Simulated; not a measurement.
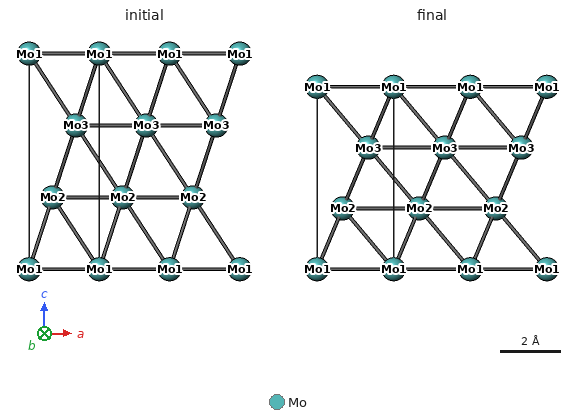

The structure of solid Mo (a generated structure, set up in R-3m) before (left) and after (right) a relaxation, at one scale.

The picture is a ball-and-stick view of the cell of the calculation, repeated 3 × 1 × 1 with one cell outlined, seen along the b axis.

Case: stacking ABC.

The calculation used DFT PBEsol, scalar-relativistic, plane waves, PAW. Set-up: plane-wave cutoff 420 eV; k-point mesh 18 × 18 × 7; occupations gaussian; smearing width 0.1 eV; no spin polarisation; cell and atoms relaxed; force threshold 0.01 eV/Å; at most 45 steps.

> Summarise the run.

The energy falls by 58.2 meV per atom in 10 accepted moves (14 points after the start). All forces vanish by symmetry, so only the cell relaxes. The pressure goes from 0.08 to 0.00 GPa. The line search rejected the trial steps at points 2, 8 of the run, counted from 0. At 2 points the geometry stayed and the basis and grid were re-selected for the new cell (energy shift of 0.6 meV per atom at most each time). No atom moves by more than 0.005 Å relative to the cell. The volume changes by +0.7 %, with a = b 2.730 → 2.977 Å (+9.1 %), c 7.259 → 6.143 Å (−15.4 %). Among the contacts that change: Mo1–Mo1 2.730 → 2.977 Å, Mo1–Mo2 2.888 → 2.673 Å. The space group stays R-3m (No. 166). Cost: 2.9 min on 1 thread of AMD EPYC 7R13 Processor (Zen 3), on a shared host, peak memory 0.52 GiB.
